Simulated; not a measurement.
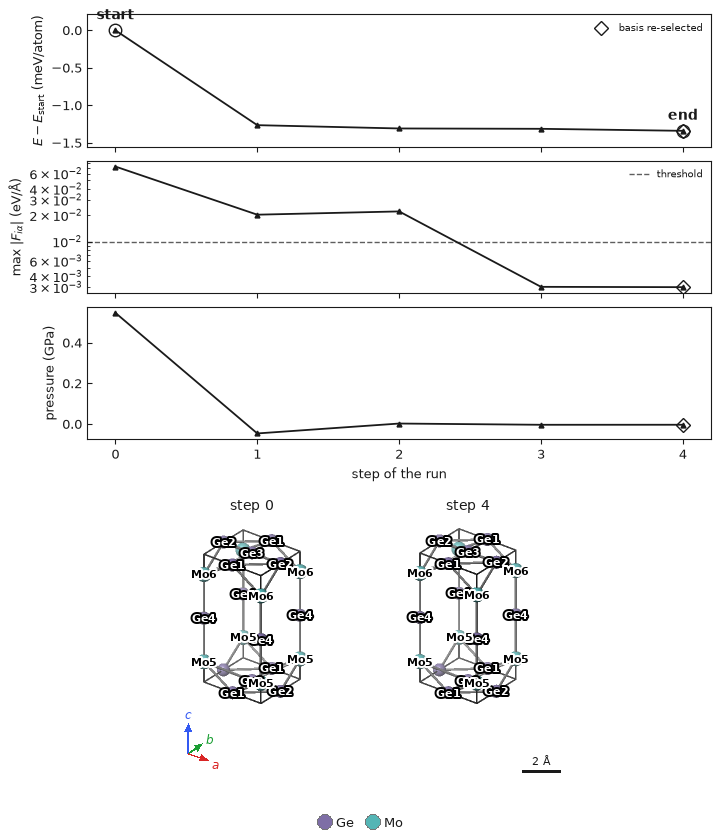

First and last geometry of a relaxation of solid Ge₂Mo (a generated structure, set up in P6/mmm), with the history of the run. A ball-and-stick model of the cell of the calculation, seen slightly off an axis.

Theory: DFT PBE, scalar-relativistic, plane waves, PAW. Settings: plane-wave cutoff 420 eV; k-point mesh 12 × 12 × 6; occupations gaussian; smearing width 0.1 eV; no spin polarisation; cell and atoms relaxed; force threshold 0.01 eV/Å; at most 80 steps.

### What do the curves and the structures tell?

It converged. After 3 accepted moves (4 points after the start) the energy has fallen by 1.3 meV per atom. The largest force component goes from 0.072 to 0.003 eV/Å. Pressure: 0.55 GPa at the start and 0.00 GPa at the end. The SCF was repeated once at an unchanged geometry on a basis and grid sized afresh for the cell, which shifted the energy by less than 0.05 meV per atom at most. The atoms keep their places relative to the cell (all moves are under 0.005 Å). Cell: a = b 5.196 → 5.188 Å (−0.1 %), c 7.147 → 7.216 Å (+1.0 %). Volume +0.7 %. Among the contacts that change: Ge4–Mo5 2.442 → 2.466 Å, Mo5–Mo6 2.263 → 2.284 Å. The space group stays P6/mmm (No. 191). Cost: 3.4 min on 1 thread of AMD EPYC 7R43 64-Core Processor (Zen 3), with other jobs on the host, peak memory 0.78 GiB.

| step | E − E(0), meV/atom | largest force component, eV/Å | pressure, GPa | volume, Å³/atom | note |
| --- | --- | --- | --- | --- | --- |
| 0 | 0.00 | 0.0721 | 0.55 | 27.847 |  |
| 1 | -1.26 | 0.0203 | -0.05 | 28.076 |  |
| 2 | -1.31 | 0.0221 | 0.00 | 28.038 |  |
| 3 | -1.31 | 0.0030 | 0.00 | 28.032 |  |
| 4 | -1.34 | 0.0030 | 0.00 | 28.032 | same geometry, new basis |
